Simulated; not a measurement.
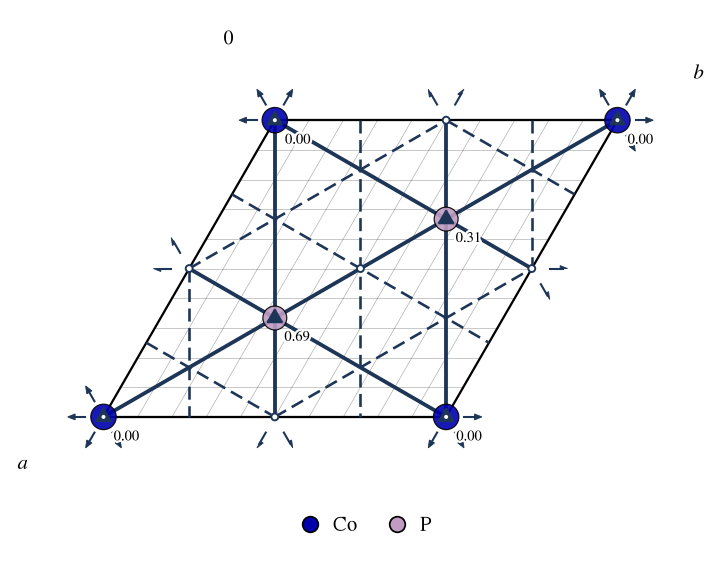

Plan of a unit cell projected along c (a down the page, b across); the numbers are heights as fractions of c, and atoms on the cell's edges are repeated. The grid marks tenths of a and b. The symmetry elements are drawn over the atoms. Graphical symbols as in the International Tables (origin upper left, heights as fractions; handed screw axes are marked by their printed symbols). Source: the geometry relaxed with the program, DFT PBEsol, scalar-relativistic, plane waves, PAW; the starting structure was generated, so it need not be a known form of this composition. Geometry calculated from the standardised cell; symmetry tolerance 0.002 Å.

a = 3.015 Å, b = 3.015 Å, c = 4.606 Å, α = 90.00°, β = 90.00°, γ = 120.00°.

What does the cell contain?

Answer. 1 Co, 2 P: CoP2, Z = 1.

Which space group?

Answer. No. 164, P-3m1, primitive trigonal (hexagonal lattice).

Give the independent sites, coordinates to two places.

Answer.
| atom | site | symmetry | x | y | z |
| --- | --- | --- | --- | --- | --- |
| Co | 1a | -3m. | 0.00 | 0.00 | 0.00 |
| P | 2d | 3m. | 0.33 | 0.67 | 0.31 |

Time and hardware: the PBEsol elastic-constant run behind this (3 atoms in its input) took 58 s of wall time on 4 threads (processor not recorded). The program was a development build.
